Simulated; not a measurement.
**Geometry relaxation, with input and output: Ga**

System: Ga (2 atoms in the cell).
Method: DFT, PBE, all-electron LAPW, scalar-relativistic, no spin polarisation.

It belongs to a series of runs on one base structure; here: diamond relaxed, LAPW. Figures and captions count atoms from 1; the log counts them from 0 in places.

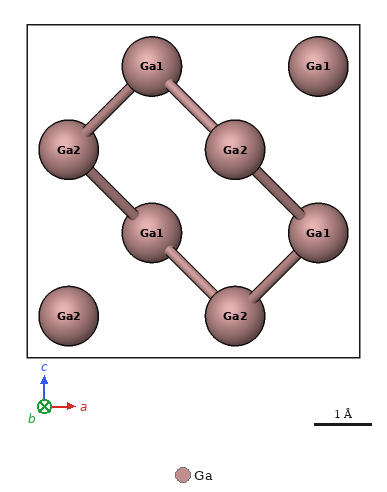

The starting structure (ball-and-stick view of the cell 4 times as large as that of the calculation, set on its symmetry axes, along the b axis; atoms are numbered from 1 in the order of the input).

## Key numbers

| quantity | value |
| --- | --- |
| outcome | converged |
| space group (tolerance 0.01 Å) | Fd-3m (227) |
| electrons in bands | 42 |
| free energy | −105799.1400 eV |
| Fermi energy | 7.193 eV |
| pressure | 0.01 GPa |
| final volume | 50.78 Å³ |
| largest force (length of the vector) at the end | under 0.001 eV/Å |
| final cell | a = 4.157 Å, b = 4.157 Å, c = 4.157 Å, α = 60.00°, β = 60.00°, γ = 60.00° |
| hardware | 1 thread of Arm Neoverse V1, 24 GiB of memory available, shared host |
| wall time | 46 s |
| peak memory | 0.46 GiB |

## Input
```yaml
crystal:
  lattice:
    - [0.0, 2.9392041338, 2.9392041338]
    - [2.9392041338, 0.0, 2.9392041338]
    - [2.9392041338, 2.9392041338, 0.0]
  atoms:
    - { symbol: Ga, position: [-0.125, -0.125, -0.125] }
    - { symbol: Ga, position: [0.125, 0.125, 0.125] }
kpoints:
  mp_grid: { grid: [12, 12, 12] }
scf:
  occupations: { method: fermi_dirac, width: 0.05 }
hamiltonian:
  xc: pbe
  pseudopotentials: { kind: all_electron, lapw: { basis_error: 0.0005 } }
output:
  forces: true
  stress: true
  eigenvalues: true
  populations: true
relax:
  f_tol: 0.005
  max_steps: 25
  cell: {}
```

Run as:
```bash
dft run input.yaml --threads 1 --pin off --max-ram 3072MiB --backend cpu --events-out ev --progress --plain --runs-dir out
```

## The program's output
```
The last accepted step is kept in [file] (removed where the run ends without a failure and the disk answers)
Ga: projections on atomic orbitals take those of the free atom 1s2 2s2 2p6 3s2 3p6 3d10 4s2 4p1, of charge +0.00 (hamiltonian.pseudopotentials.projection_atoms)
LAPW: plane waves up to 9.451 Å⁻¹, error target 5.0e-4 eV per atom; small_component_spin mean_spin; Ga in spheres of 1.235 Å, 21 of its electrons in bands, Dirac shells [] (how accurate: hamiltonian.pseudopotentials.lapw.basis_error, Limitations)
Engine: dft, aarch64-unknown-linux-gnu
Pseudopotentials: kind: all_electron
Pseudopotential: Ga, LAPW, valence charge 21, lapw/all_electron/scalar/gaussian/Ga, Koelling and Harmon's equation, gaussian nucleus
Functional definition: PBE
  parameter kappa = 0.804
  parameter beta = 0.06672455060314922
  exchange = pbe_x(kappa = kappa, mu = beta*pi^2/3)
  correlation = pbe_c(beta = beta)
Crystal: 2 atoms, lattice volume = 50.783 Å³
Basis set: ecut = 340.29931199145375 eV, 725 PW (Γ), exchange–correlation at level 2
Bands: 26, of which v1, the nominal top of the filled ones, is band 21 counted from 1 (20 counted from 0)
Symmetry: 48 space group operations
Space group: Fd-3m (ITA 227), of the structure as read, at distance tolerance 3.7e-5 Å
k-points: 72 of 1728
Non-local potential: Ga, projectors of the file, none
Initial density: superposition of atomic densities (chi_scale 0.1, normalization cell)
Initial wavefunctions: plane waves of lowest kinetic energy (no species holds an atomic orbital)
Functional: x = pbe(κ = 0.804, μ = 0.2195149727645171), c = pbe(β = 0.06672455060314922)
iter 1 solved again at ethr=1.37e-4 eV; its pass at ethr=1.00e-1 eV (dr2=5.74e-2 eV) is discarded
SCF iter   1: F=—  HF=-105799.163100 eV  |F-HF|=—  |Δ(HF+E_count)|=         —  Δρ=1.32e-2  dr2=5.83e-2  ethr=1.37e-4  ⟨swp⟩=3.0  Hψ=12173  notcnv=0
preconditioner: auto → LDOS  [metal: Δε(μ)=0.003 eV  Ē_g=16.945 eV  σ=0.050 eV  W_gap=0.01  n_scr=14 (ndim 8)  ℏωp=26.6 eV  f_vac=0.142  D(μ)=1.27/eV (n_scr^D=8)  β→1.0]
SCF iter   2: F=—  HF=-105799.256322 eV  |F-HF|=—  |Δ(HF+E_count)|=   9.32e-2  Δρ=4.33e-3  dr2=1.73e-2  ethr=1.37e-4  ⟨swp⟩=3.0  Hψ=5910  notcnv=0
SCF iter   3: F=—  HF=-105799.139112 eV  |F-HF|=—  |Δ(HF+E_count)|=   1.17e-1  Δρ=3.46e-3  dr2=6.67e-3  ethr=4.12e-5  ⟨swp⟩=3.0  Hψ=6095  notcnv=0
SCF iter   4: F=—  HF=-105799.139963 eV  |F-HF|=—  |Δ(HF+E_count)|=   8.51e-4  Δρ=1.06e-3  dr2=8.70e-4  ethr=1.59e-5  ⟨swp⟩=2.0  Hψ=5258  notcnv=0
iter 5 solved again at ethr=7.08e-8 eV; its pass at ethr=2.07e-6 eV (dr2=2.97e-5 eV) is discarded
SCF iter   5: F=—  HF=-105799.140045 eV  |F-HF|=—  |Δ(HF+E_count)|=   8.18e-5  Δρ=1.72e-4  dr2=2.96e-5  ethr=7.08e-8  ⟨swp⟩=2.0  Hψ=9085  notcnv=0
SCF iter   6: F=—  HF=-105799.140044 eV  |F-HF|=—  |Δ(HF+E_count)|=   6.74e-7  Δρ=2.72e-5  dr2=3.96e-7  ethr=7.06e-8  ⟨swp⟩=3.0  Hψ=5482  notcnv=0
SCF iter   7: F=-105799.140044 eV  HF=-105799.140044 eV  |F-HF|=2.88e-9  |Δ(HF+E_count)|=   1.72e-7  Δρ=2.17e-6  dr2=1.19e-9  ethr=9.44e-10  ⟨swp⟩=3.0  Hψ=5482  notcnv=0
SCF 1 converged in 7 iterations: F = -105799.140044 eV  dr2 = 1.19e-9
relax step   1: F+E_penalty+E_count = -105799.14004437 eV  Δ(F+E_penalty+E_count) = +0.000e0 eV  max|allowed force component| = 4.626e-18 eV/Å  Δτ_max = 0.0000 Å  P = +0.010 GPa  Ω = 50.783 Å³  (7 SCF iters, accepted)
Initial density: handed on by an earlier stage of this run
Initial wavefunctions: those handed on with the density
iter 1 solved again at ethr=2.85e-12 eV; its pass at ethr=1.00e-1 eV (dr2=1.20e-9 eV) is discarded
SCF iter   1: F=—  HF=-105799.140044 eV  |F-HF|=—  |Δ(HF+E_count)|=         —  Δρ=2.15e-6  dr2=1.19e-9  ethr=2.85e-12  ⟨swp⟩=5.9  Hψ=9306  notcnv=0
preconditioner: auto → LDOS  [metal: Δε(μ)=0.084 eV  Ē_g=17.306 eV  σ=0.050 eV  W_gap=0.35  n_scr=14 (ndim 8)  ℏωp=26.6 eV  f_vac=0.182  D(μ)=1.28/eV (n_scr^D=8)  β→1.0]
iter 2 solved again at ethr=1.00e-12 eV; its pass at ethr=2.84e-12 eV (dr2=5.67e-11 eV) is discarded
SCF iter   2: F=-105799.140044 eV  HF=-105799.140044 eV  |F-HF|=7.42e-10  |Δ(HF+E_count)|=   1.69e-9  Δρ=4.24e-7  dr2=5.67e-11  ethr=1.63e-12 (applied; sched 1.00e-12)  ⟨swp⟩=2.0  Hψ=9306  notcnv=0
SCF 2 converged in 2 iterations: F = -105799.140044 eV  dr2 = 5.67e-11
relax step   2: F+E_penalty+E_count = -105799.14004437 eV  Δ(F+E_penalty+E_count) = +1.746e-10 eV  max|allowed force component| = 1.388e-17 eV/Å  Δτ_max = 0.0000 Å  P = +0.010 GPa  Ω = 50.783 Å³  stress off target by 9.92e-3 GPa  SCF on the basis re-selected at this cell (its energy is not comparable with the rows above)  (2 SCF iters)
```

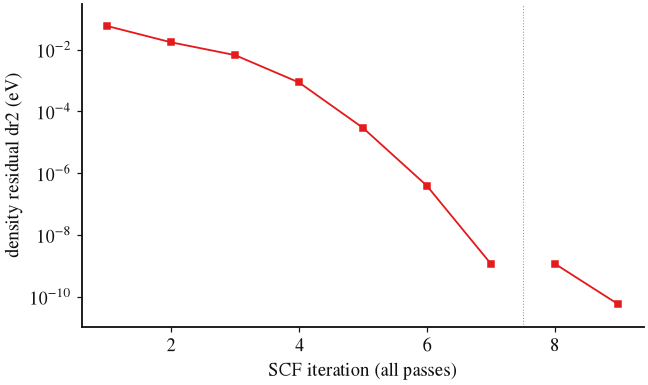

Convergence of the self-consistent field: density residual dr2 against the SCF iteration. The dotted lines part the SCF passes of the relaxation: geometry steps, rejected trials and re-solves on a re-selected basis. The passes take 7 and 2 iterations.

```
basis re-selected at this cell: Δ(F+E_penalty+E_count) = +1.746e-10 eV, ΔP = -0.000 GPa vs the last step (what re-selecting the basis moved, after the strain that the cell walked since its last selection, with what the two solves' SCF thresholds leave and, on support functions, any second-order correction that the steps lacked; it is no measure of the basis error at this ecutwfc). This SCF's stress stands 9.92e-3 GPa from its target on what of the cell is left free (relax.cell.stress_tol is 5.00e-2 GPa) and its largest allowed force component is 1.39e-17 eV/Å (relax.f_tol is 5.00e-3 eV/Å): within both
SCF converged after 2 iterations
Free energy (F): -105799.140044 eV
Harris-Foulkes:  -105799.140044 eV  (|F-HF|=7.42e-10)
Internal energy: -105799.129615 eV  (E = F + TS)
E sigma→0 (E₀):  -105799.134829 eV
Entropy (-TS):   -0.010430 eV (-5.215 meV/atom)
Fermi energy:    7.193144 eV
--- Per-component energies (eV) ---
  E_band       = -1715.113876
  E_kinetic    = 107879.796725
  E_xc         = -4117.391292
  E_electrostatic = -209561.535048  (all electrons and nuclei)
  E_smearing   = -0.010430  (= −TS)
  E_closure    = 0.000000  (closes the sum)
  E_atoms      = -105793.889118  (free atoms, spherical and without spin; not in F)
  Σ components = -105799.140044   (vs F -105799.140044, Δ=0.00e0)
  Basis errors (estimates in eV, not in F): energy 2.1e-4 per atom: plane waves 2.0e-4 (1.2e-4 summed), levels above the bands 1.5e-69, relativity 1.4e-8, radial functions 1.1e-5, core shells 1.7e-11; eigenvalues (radial functions only) 1.6e-7; not estimated: angular momenta, meshes, grids; target (lapw.basis_error) 5.0e-4; muffin-tin radii Ga 1.235 Å
--- Forces (eV/Å), atoms counted from 1 ---
  atom   1  Ga     0.00000000     0.00000000    -0.00000000
  atom   2  Ga     0.00000000    -0.00000000     0.00000000
  max |Σ_I F_I| component: 3.70e-17 eV/Å
--- Stress (GPa, compression-positive) ---
        0.009923      -0.000000      -0.000000
       -0.000000       0.009923       0.000000
       -0.000000       0.000000       0.009923
  P = ⅓ Tr σ = 0.0099 GPa (0.099 kbar)
--- Band table (eV; the first three rows and the last of 72) ---
  k-point 0: bands = ["-136.2373", "-136.2347", "-86.9700", "-86.9700", "-86.9700", "-86.9597", "-86.9597", "-86.9597", "-7.5254", "-7.5254", "-7.5254", "-7.4851", "-7.4851", "-7.1794", "-7.1794", "-7.1794", "-7.1281", "-7.1281", "-2.1097", "9.9341", "9.9341", "9.9341", "10.5965", "11.9748", "11.9748", "11.9748"]
  k-point 1: bands = ["-136.2373", "-136.2347", "-86.9701", "-86.9701", "-86.9699", "-86.9598", "-86.9597", "-86.9597", "-7.5330", "-7.5330", "-7.5241", "-7.4747", "-7.4747", "-7.1842", "-7.1842", "-7.1819", "-7.1244", "-7.1244", "-2.0264", "8.6614", "9.7450", "9.7450", "11.0779", "12.2151", "12.2151", "12.4909"]
  k-point 2: bands = ["-136.2372", "-136.2348", "-86.9702", "-86.9702", "-86.9697", "-86.9600", "-86.9596", "-86.9596", "-7.5445", "-7.5445", "-7.5205", "-7.4559", "-7.4559", "-7.1940", "-7.1940", "-7.1890", "-7.1172", "-7.1172", "-1.7787", "7.0488", "9.3661", "9.3661", "10.8529", "12.6833", "12.6833", "13.7543"]
  k-point 71: bands = ["-136.2360", "-136.2360", "-86.9714", "-86.9714", "-86.9649", "-86.9649", "-86.9584", "-86.9584", "-7.5922", "-7.5922", "-7.4031", "-7.4031", "-7.3207", "-7.3207", "-7.2690", "-7.2690", "-7.0641", "-7.0641", "1.8478", "1.8478", "5.7800", "5.7800", "13.7022", "13.7022", "13.7873", "13.7873"]
--- Relaxed structure (1 steps of the walk, 1 accepted, 1 SCFs on fresh bases) ---
  F+E_penalty+E_count = -105799.14004437 eV   max|allowed force component| = 1.388e-17 eV/Å   (the final SCF, on the basis selected at the relaxed cell)
  cell:  # Å, volume = 50.7831 Å³
    - [0.0, 2.9392041338, 2.9392041338]
    - [2.9392041338, 0.0, 2.9392041338]
    - [2.9392041338, 2.9392041338, 0.0]
  atoms:
    - { symbol: Ga, position: [-0.125, -0.125, -0.125] }
    - { symbol: Ga, position: [0.125, 0.125, 0.125] }
--- Löwdin populations: 2 sites ---
  site symbol       q [e]
     0     Ga     30.9816
     1     Ga     30.9816
  spilling = 0.000594 (of n_electrons = 62.000000)
```

## File populations.tsv
```
# site	symbol	l	j	q
# orbitals = lowdin
# n_electrons = 62.000000
# spilling = 0.000594
# projection_atom_Ga: 1s2 2s2 2p6 3s2 3p6 3d10 4s2 4p1
0	Ga	0_1S	-	1.999984
0	Ga	0_2S	-	1.999214
0	Ga	0_3S	-	1.982062
0	Ga	0_4S	-	1.175825
0	Ga	1_2P	-	5.999988
0	Ga	1_3P	-	5.995312
0	Ga	1_4P	-	1.842341
0	Ga	2_3D	-	9.986847
1	Ga	0_1S	-	1.999984
1	Ga	0_2S	-	1.999214
1	Ga	0_3S	-	1.982062
1	Ga	0_4S	-	1.175825
1	Ga	1_2P	-	5.999988
1	Ga	1_3P	-	5.995312
1	Ga	1_4P	-	1.842341
1	Ga	2_3D	-	9.986847
```

## Trajectory as extended XYZ (Å, eV, eV/Å), 2 frames, from step=1 to step=2
```
2
Lattice="0.0000 2.9392 2.9392 2.9392 0.0000 2.9392 2.9392 2.9392 0.0000" Properties=species:S:1:pos:R:3:forces:R:3 step=1 energy=-105799.14004 pressure_GPa=0.01
Ga   -0.7348   -0.7348   -0.7348    0.0000   0.0000   0.0000
Ga    0.7348    0.7348    0.7348    0.0000   0.0000   0.0000
2
Lattice="0.0000 2.9392 2.9392 2.9392 0.0000 2.9392 2.9392 2.9392 0.0000" Properties=species:S:1:pos:R:3:forces:R:3 step=2 energy=-105799.14004 pressure_GPa=0.01
Ga   -0.7348   -0.7348   -0.7348    0.0000   0.0000   0.0000
Ga    0.7348    0.7348    0.7348    0.0000   0.0000   0.0000
```
